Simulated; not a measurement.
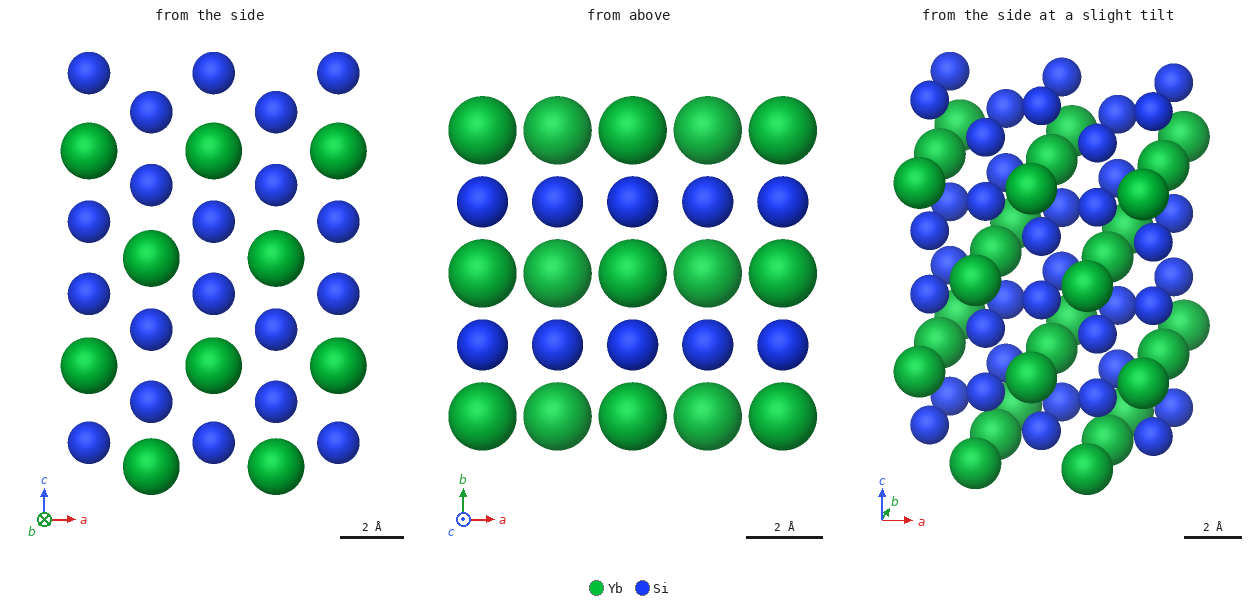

A spheres-only picture of a periodic slab, seen from the side, from above and from the side at a slight tilt. The surface normal points up in side views; the vacuum is left out. 2×2 cells are drawn in the plane, with atoms at the edges repeated.

The cell holds 4 Yb, 8 Si. The slab was cut from bulk YbSi2 (P6/mmm).

**Give the termination of both faces.**

The top face ends in Si, the bottom face in Yb. The faces differ, so the slab can carry a dipole.

**How far does the slab extend along the normal?**

About 13 Å from the lowest to the highest atom.

**State the number of planes and their content from above.**

Twelve planes: Si / Si / Yb / Si / Si / Yb / Si / Si / Yb / Si / Si / Yb.

**Along which plane was the crystal cut?**

(1 0 0).

All computed values are from DFT PBEsol, scalar-relativistic, plane waves, PAW. Settings: a basis cut at 420 eV, a 9×9×1 k-point grid, Gaussian smearing of 0.1 eV, no spin polarisation (a spin-restricted run, not always the ground state).

**How much energy takes an electron from the Fermi level to the vacuum on each side?**

5.08 eV at the top and 2.27 eV at the bottom.

Provenance: a structure type filled with these elements by a generator (whether the compound takes this form wasn't checked); a slab was cut from it. The atoms were relaxed in a fixed cell with DFT PBEsol, scalar-relativistic, plane waves, PAW.

Cost: the PBEsol relaxation behind this (12 atoms in its input) needed 6.6 min of wall time on 2 threads of Arm Neoverse V2, with a peak memory of 1 GiB. Command: `dft run input.yaml --threads 2 --pin off --max-ram 5632MiB --backend cpu --events-out ev --progress --plain --runs-dir out`. The host was shared with other jobs. The program was a development build.
